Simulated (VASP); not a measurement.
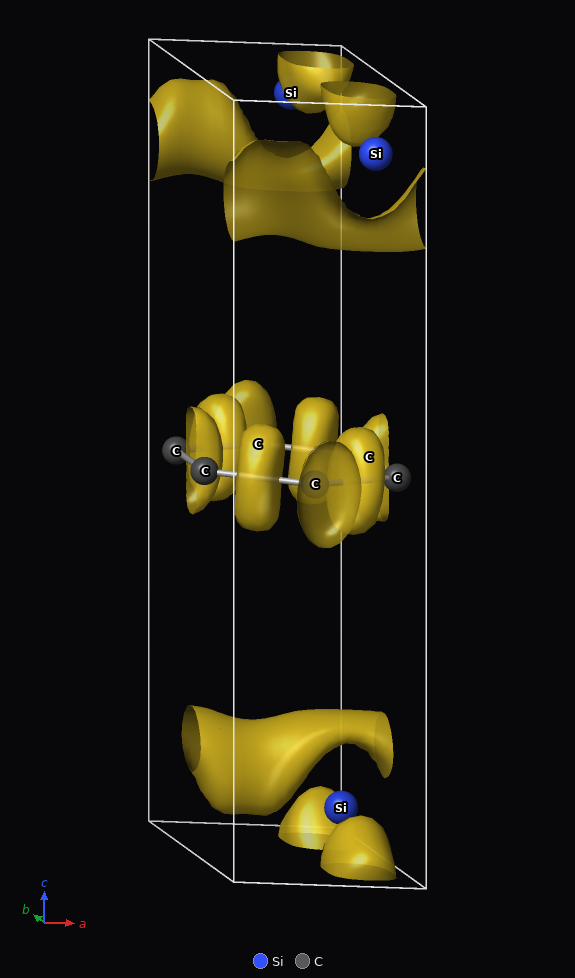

Figure. SiC$_{2}$. Isosurface of the electron localisation function at 0.8 (yellow), seen slightly off an axis. Core shells and regions of very low density are left out. Sticks mark near contacts.

Space group Pm; a generated structure, not necessarily the stable one.

Computed with Kohn-Sham DFT of a periodic cell, PBE, VASP PAW PBE potentials, recommended (VASP 6.6.1).

Core electrons are frozen (PAW), and the valence fields are smoothed inside the atomic spheres.

Q: What do the ELF domains correspond to?

A: The surface consists of six regions between bonded C–C atoms (shared pairs), two regions between bonded Si–Si atoms (shared pairs) and channels that run through the cell in one direction, counted in one cell of 6 atoms. Any copies at cell faces, edges or corners count once.

Values along some short contacts:
C–C (1.41 Å): the ELF peaks at about 0.95 between the atoms; a covalent bond. Si–Si (2.45 Å): the ELF peaks at about 0.90 between the atoms: a shared electron pair.

Cost: the PBE single point behind this (6 atoms in its input) took 6.4 min of wall time on one MPI rank of Intel Xeon Platinum 8375C (Ice Lake). Command: `mpirun -np 1 vasp_std > vasp.out`. The host was shared, so the time is rough.
